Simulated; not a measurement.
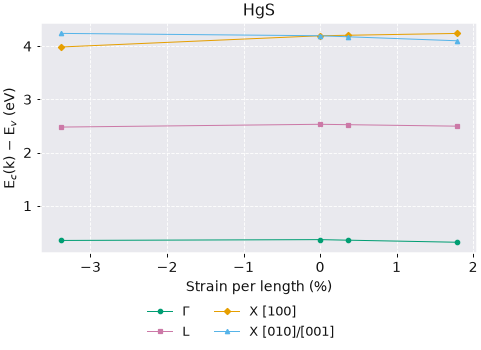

Lowest conduction level at each named k point, counted from the valence-band top at Γ.

System: zincblende HgS, space group F-43m, 2 atoms in the primitive cell, relaxed with r2SCAN; unstrained, cubic a = 5.930 Å. The cell is strained along x with the other two lengths held; symmetry fixes the atoms. Points keep the names of the unstrained cell; those that the strain makes unlike carry their directions on the cubic axes x, y, z. Computed with an electronic-structure code: HSE06, built-in PAW set, no spin polarisation, no spin-orbit coupling, 6×6×6 k mesh, 420 eV cutoff.

### How does the strain split the X points of the conduction band?

Unstrained, the X points are equivalent. At −3.39 % the lowest conduction level is 3.98 eV at X [100] and 4.24 eV at X [010]/[001] above the valence top, a splitting of 0.26 eV, or 76 meV for each 1 % of strain on average. There the second empty level at X [010]/[001] has come within 0.04 eV of the first, so the two cross near this strain.

### Which of these conduction levels is lowest, and does that change?

The lowest is the one at Γ, over the whole range, so among these points the gap stays direct.

The values:
| strain | Γ (eV) | L (eV) | X [100] (eV) | X [010]/[001] (eV) |
| --- | --- | --- | --- | --- |
| −3.39 % | 0.35 | 2.48 | 3.98 | 4.24 |
| 0 % | 0.36 | 2.53 | 4.20 | 4.20 |
| +0.37 % | 0.35 | 2.52 | 4.21 | 4.18 |
| +1.79 % | 0.31 | 2.50 | 4.24 | 4.10 |

The strain splits the threefold valence top at Γ, and levels count from its highest part. Spin-orbit coupling is left out, which matters for Hg. The k mesh is thin for exact exchange. The PAW data sets were made with another functional. The usual form of HgS is cinnabar.

Timing: 4 timed runs behind this (HSE06 single point; inputs of 2 atoms) needed 32 to 98 s of wall time each, on 2 to 4 threads of Arm Neoverse N1 (where recorded). Launch command of the longest: `dft run input.yaml --threads 4 --pin off --max-ram 3686MiB --backend cpu --events-out ev --progress --plain --runs-dir out`. Some hosts were shared with other jobs. The program was a development build.
